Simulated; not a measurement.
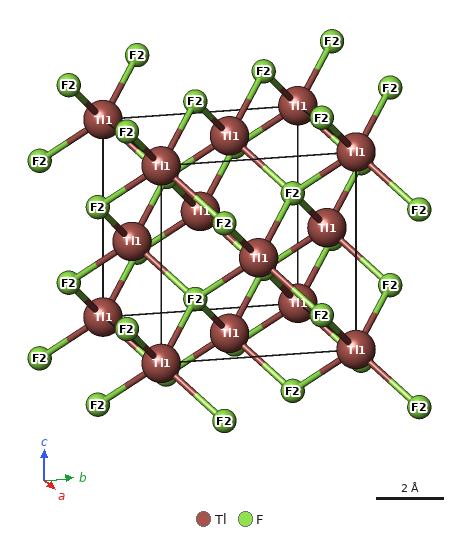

The starting point is crystalline TlF (a generated structure, set up in F-43m). A ball-and-stick model of the conventional cell (4 times the calculation's cell), seen slightly off an axis. Lengths and directions refer to the drawn axes.

Method: DFT, PBE, PAW with the program's default frozen-core files, scalar-relativistic. (plane-wave cutoff 420 eV; k-point mesh 13 × 13 × 13; occupations fermi dirac; smearing width 0.05 eV; no spin polarisation)

Now this is done to it. The cell is strained by −1.5 % along b and +0.8 % across it (volume 0.0 %), the atoms keeping their fractional coordinates. No relaxation follows.

Question: What is the effect?

Answer: The energy changes by less than 1 meV per atom. The pressure goes from 0.0 to 0.0 GPa. All forces vanish by symmetry. The space group (tolerance 0.01 Å) goes from F-43m (No. 216) to I-4m2 (No. 119).

Drawn alike, the variant:

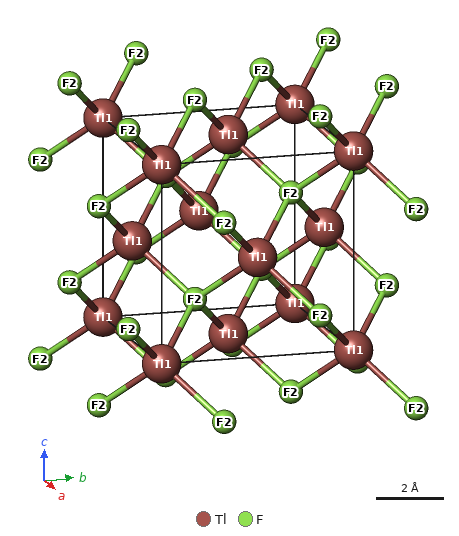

Of two timed runs behind this (inputs of 2 atoms), the shorter took 14 s of wall time and the longer 55 s, on one thread (processor not recorded). The program was a development build.
